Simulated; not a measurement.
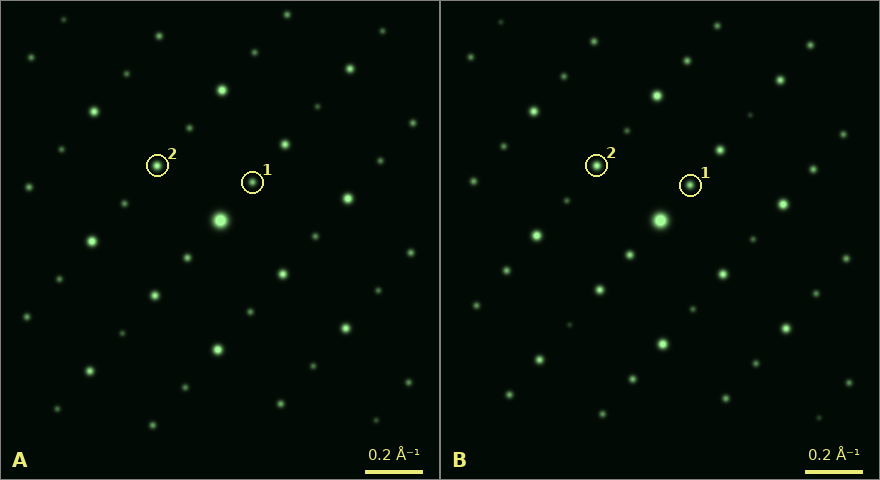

Kinematic electron diffraction patterns (200 kV, B = 0.5 Å², same scale) along [110] of the run's own cell, for the start and the end of one relaxation of GaI2 with DFT PBE, scalar-relativistic, plane waves, PAW. k mesh 8×8×4. The start is a generated model structure, and the relaxation ends in the nearest stationary point of its symmetry, not necessarily the ground state. Spot 1 is 0 0 -2 and spot 2 is -1 1 0 in both.

Start structure:

```yaml
crystal:
  lattice:
    - [4.84834, 0.00000, 0.00000]
    - [0.00000, 4.84834, 0.00000]
    - [0.00000, 0.00000, 11.41913]
  atoms:
    - { symbol: Ga, position: [0.00000, 0.00000, 0.00000] }
    - { symbol: Ga, position: [0.50000, 0.50000, 0.50000] }
    - { symbol: I, position: [0.00000, 0.50000, 0.12243] }
    - { symbol: I, position: [0.00000, 0.50000, 0.62243] }
    - { symbol: I, position: [0.50000, 0.00000, 0.37757] }
    - { symbol: I, position: [0.50000, 0.00000, 0.87757] }
```

### Which pattern belongs to the start structure, and which to the relaxed one?

A is the start: its cell gives d(1) = 5.710 Å, d(2) = 3.428 Å and an angle of 90.0°. B is the relaxed structure, with d(1) = 6.170 Å (+8.1 %), d(2) = 3.421 Å (-0.2 %) and 90.0°.

### Name reflections whose intensity changes strongly on relaxation.

1 -1 -6 goes from 5.1 to 16 % of the strongest spot.

### Summarise the relaxation behind the change.

The volume changed by +7.6 % to 48.15 Å³ an atom; with the mean shift removed, the atoms moved by up to 0.09 Å relative to the cell (I most); the space group stayed P4_2/nmc (No. 137); the free energy fell by 2.1 meV an atom. Relaxed cell: a = 4.838 Å, b = 4.838 Å, c = 12.341 Å, α = 90.00°, β = 90.00°, γ = 90.00°.

Cost: the PBE cell relaxation behind this (6 atoms in its input) took 9.6 min of wall time on one thread of Intel Xeon Platinum 8259CL (Skylake/Cascade Lake), with a peak memory of 0.88 GiB. Command: `dft run input.yaml --threads 1 --pin off --max-ram 2560MiB --backend cpu --events-out ev --progress --plain --runs-dir out`. The host was shared, and the program was a development build.
